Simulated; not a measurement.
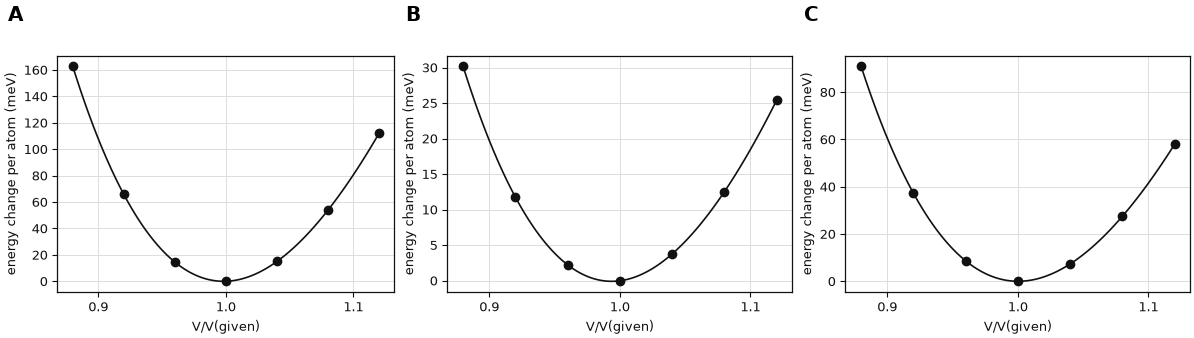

Each panel shows the energy change per atom against V/V(given) for one of these solids: Mn, P6/mmm (No. 191), 10.8 Å³/atom; Sb, R-3m (No. 166), 31.9 Å³/atom; Sr, Im-3m (No. 229), 54.2 Å³/atom.

Computed with an electronic-structure code: plane-wave DFT, scalar-relativistic PAW made under PBE with cores redone for the functional, no dispersion; the given relaxed cell is scaled uniformly, energy at zero smearing counts from the unscaled cell, pressure at the given Fermi-Dirac smearing is positive in compression. Level: PBE, no spin polarisation.

Question: Which panel belongs to which solid?

Answer: A is Mn (energy change per atom from 0 meV to 163 meV, V0 10.77 Å³/atom, B0 275 GPa); B is Sr (energy change per atom from 0.00 meV to 30.17 meV, V0 53.9 Å³/atom, B0 11.3 GPa); C is Sb (energy change per atom from 0.00 meV to 90.91 meV, V0 31.87 Å³/atom, B0 50 GPa).

For Mn, limits of the calculation: held non-magnetic: a magnetic state may lie lower.

For Sb, limits of the calculation: bonds stretch with the cell, so the curve is stiffer than the relaxed crystal.

Cost: 21 timed runs behind this (PBE equation of state) needed 2.7 to 30 s of wall time each (median 13 s), on one thread (processor not recorded). The program was a development build.
